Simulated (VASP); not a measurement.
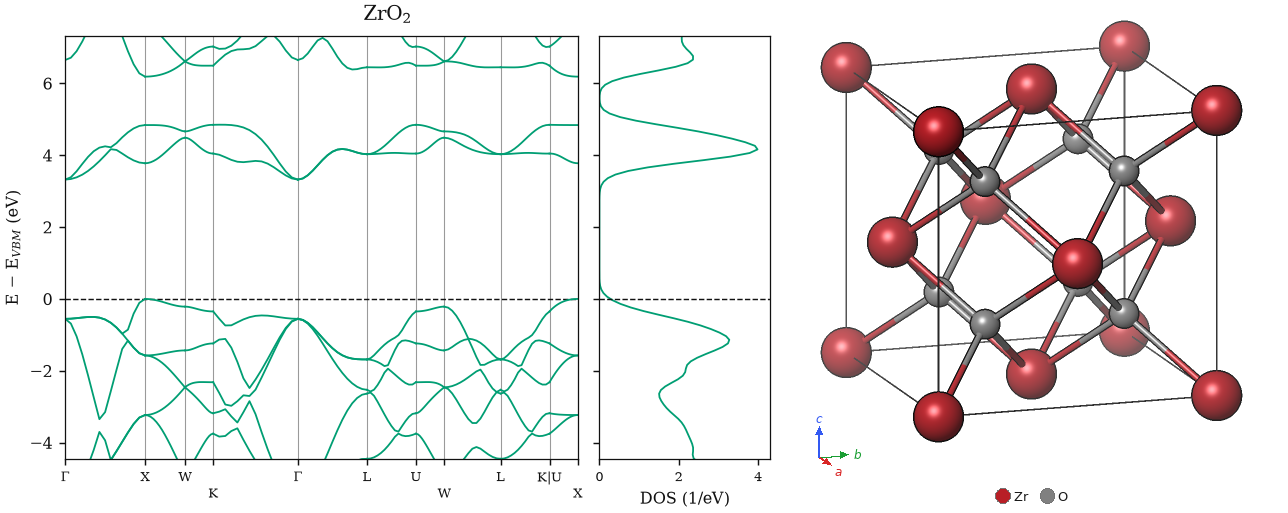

Band structure and density of states, beside the structure. Energies are counted from the top of the valence band. The DOS curve is built from the levels of the k mesh with Gaussians 0.55 eV wide, which also blur the band edges; ripples of that width can come from the mesh.

System: fluorite-type ZrO2, space group Fm-3m, 3 atoms in the primitive cell.

```cif
data_structure
_symmetry_space_group_name_H-M 'P 1'
_symmetry_Int_Tables_number 1
_cell_length_a 3.5569
_cell_length_b 3.5569
_cell_length_c 3.5569
_cell_angle_alpha 60.000
_cell_angle_beta 60.000
_cell_angle_gamma 60.000
_cell_volume 31.82
loop_
_atom_site_label
_atom_site_type_symbol
_atom_site_fract_x
_atom_site_fract_y
_atom_site_fract_z
_atom_site_occupancy
Zr1 Zr 0.00000 0.00000 0.00000 1
O1 O 0.25000 0.25000 0.25000 1
O2 O 0.75000 0.75000 0.75000 1
```

Computed with VASP: LDA, VASP PAW LDA potentials, release 64 (Zr_sv, O), no spin polarisation, no spin-orbit coupling, 10×10×10 k mesh, 520 eV cutoff, Gaussian smearing of 0.02 eV.

**Is there a gap? Give its size, its kind and where the band edges lie.**

The bands leave a gap. The gap along this path is 3.32 eV and indirect, from the valence-band top at X to the conduction-band bottom at Γ; the smallest direct gap is 3.78 eV, at X.

**How much do the top valence band and the lowest conduction band disperse along the path?**

The top valence band spans 1.7 eV and the lowest conduction band 1.2 eV.

**Where is the tallest peak of the filled states in the window?**

Within the window shown, the tallest peak of the filled states lies 1.1 eV under the valence-band top, at about 3.3 states per eV and cell.

**What are the direct gaps at X, W and L?**

The direct gaps are 3.78 eV at X, 4.70 eV at W and 5.71 eV at L.

**How many bands meet at the valence-band top?**

The top valence level at X is a single band, not degenerate (spin aside).

LDA, GGA and most meta-GGA functionals understate gaps. The usual form of ZrO2 is monoclinic (baddeleyite).

The LDA band structure behind this (3 atoms in its input) took 1.8 min on one MPI rank of Intel Xeon Platinum 8488C (Sapphire Rapids). The command was `mpirun -np 1 vasp_std > vasp.out`. The host was shared with other jobs.
